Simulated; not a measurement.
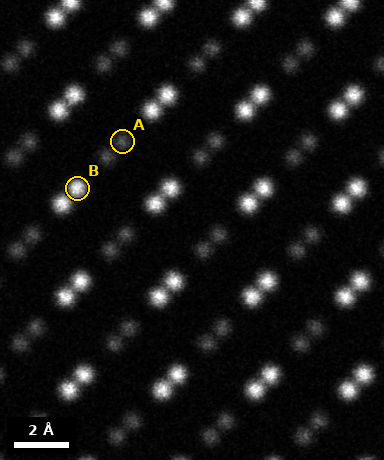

HAADF-like image of YbSe (P6_3/mmc, No. 194) along [211]. The image is simulated as a sum over atoms of Z^1.7, blurred by a 0.50 Å probe (no channelling). Shot noise and a slight drift were added. Model: the end point of a relaxation with DFT PBEsol, scalar-relativistic, plane waves, PAW; the starting structure was generated, so it need not be a known form of this composition.

```
Yb Se
1.0
     4.87832    0.00000    0.00000
    -2.43916    4.22475    0.00000
     0.00000    0.00000    5.71516
Yb Se
2 2
Direct
  0.66667 0.33333 0.75000
  0.33333 0.66667 0.25000
  0.66667 0.33333 0.25000
  0.33333 0.66667 0.75000
```

### What lies under each ring?

A: Se (1 Se per 10.20 Å along the beam; about 30 % of the brightest peak). B: Yb (1 Yb per 10.20 Å along the beam; the brightest kind). Brightness is counted from the darkest point of the image.

Time and hardware: the PBEsol cell relaxation behind this (4 atoms in its input) needed 13 s (wall time) on 4 threads (processor not recorded). Command: `dft run input.yaml --threads 4 --pin off --max-ram 4096MiB --backend cpu --events-out ev --progress --plain --runs-dir out`. The program was a development build.
